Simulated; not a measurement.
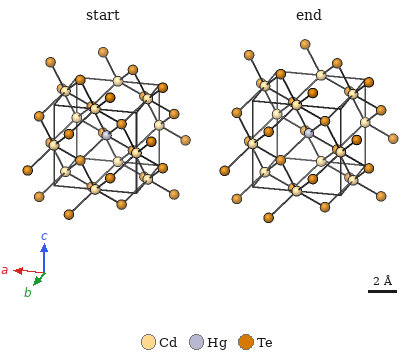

The structure of solid Cd$_{3}$HgTe$_{4}$ (a generated structure, set up in P-43m) (coarse preliminary run) before (left) and after (right) a relaxation, at one scale.

The picture is a ball-and-stick view of the cell of the calculation, seen from a free direction.

Method: DFT PBE, scalar-relativistic, plane waves, PAW.

Input
```yaml
crystal:
  lattice:
    - [6.19108426, 0.0, 0.0]
    - [0.0, 6.19108426, 0.0]
    - [0.0, 0.0, 6.19108426]
  atoms:
    - { symbol: Cd, position: [0.0, 0.0, 0.5] }
    - { symbol: Cd, position: [0.0, 0.5, 0.0] }
    - { symbol: Cd, position: [0.5, 0.0, 0.0] }
    - { symbol: Hg, position: [0.5, 0.5, 0.5] }
    - { symbol: Te, position: [0.25, 0.25, 0.25] }
    - { symbol: Te, position: [0.25, 0.75, 0.75] }
    - { symbol: Te, position: [0.75, 0.25, 0.75] }
    - { symbol: Te, position: [0.75, 0.75, 0.25] }
basis:
  ecutwfc: 420
kpoints:
  mp_grid: { grid: [4, 4, 4] }
hamiltonian:
  xc: pbe
scf:
  occupations: { method: gaussian, width: 0.1 }
  lower_state_search: "off"
output:
  forces: true
  stress: true
  eigenvalues: true
relax:
  adjacent_minimum: "off"
  f_tol: 0.04
  max_steps: 70
  cell: { stress_tol: 0.4 }
```

Command:
```bash
dft run input.yaml --threads 1 --pin off --max-ram 2560MiB --backend cpu --events-out ev --progress --plain --runs-dir out
```

> What changed between the two?

The largest moves relative to the cell, 0.010 Å, are those of Te5, Te6, Te7 and Te8. Te6 goes along [−1 1 1]. Cd and Hg stay in place. The volume changes by +22.3 %, with a = b = c 6.191 → 6.621 Å (+6.9 %). Some distances before and after: Hg4–Te5 2.681 → 2.877 Å, Cd1–Te5 2.681 → 2.864 Å. The space group stays P-43m (No. 215). After 3 accepted moves (4 points after the start) the energy has fallen by 201 meV per atom. The largest force component goes from 0.099 to 0.00061 eV/Å. The pressure goes from 11.69 to 0.09 GPa. The SCF was repeated once at an unchanged geometry on a basis and grid sized afresh for the cell, which shifted the energy by 1.3 meV per atom at most.

Time and hardware: the PBE cell relaxation behind this (8 atoms in its input) took 88 s on one thread of Arm Neoverse V2, with a peak memory of 0.58 GiB. The host was shared, and the program was a development build.
